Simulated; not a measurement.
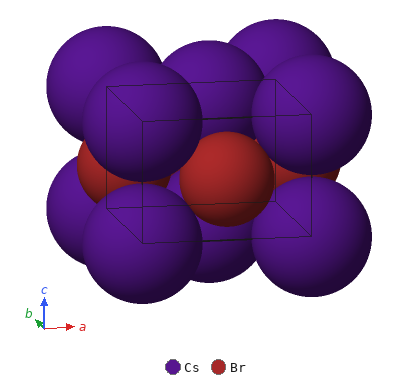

The figure gives a space-filling picture of the atoms, viewed slightly off an axis. The wireframe shows the conventional unit cell.

CsBr, space group Cmmm (No. 65), a = 5.990 Å, b = 6.227 Å, c = 4.319 Å, α = 90.00°, β = 90.00°, γ = 90.00°. Its origin is a structure type filled with these elements by a generator (whether the compound takes this form wasn't checked). The cell was then strained or its atoms displaced on purpose. It went into a calculation with the program.

This one geometry was computed with an electronic-structure code (DFT, plane waves, PAW) at three levels of theory: PBE, HSE06 and r2SCAN. It was relaxed with r2SCAN and then strained.

How does the band gap change with the level of theory?

Answer. PBE: a gap of 4.44 eV, direct; r2SCAN: a gap of 5.20 eV, direct; HSE06: a gap of 5.61 eV, direct.

Collect the results in a table.

Answer.
| level | cutoff (eV) | k-mesh of the run's cell | gap (eV) | pressure (GPa) |
| --- | --- | --- | --- | --- |
| PBE | 420 | 6×6×6 | 4.44 | 0.7 |
| HSE06 | 420 | 4×4×4 | 5.61 | 0.4 |
| r2SCAN | 500 | 6×6×6 | 5.20 | 0.1 |

Gaps are taken on the k-mesh, the band path or extra points of each run.

Wall time of the runs with 2 atoms in the input: PBE single point, 0.6 s; r2SCAN single point, 1.2 s; HSE06 single point, 11 s. They ran on 4 threads of Intel Xeon 6975P-C (Granite Rapids). The times give a sense of scale, and aren't a controlled comparison. The hosts were shared, and the program was a development build.
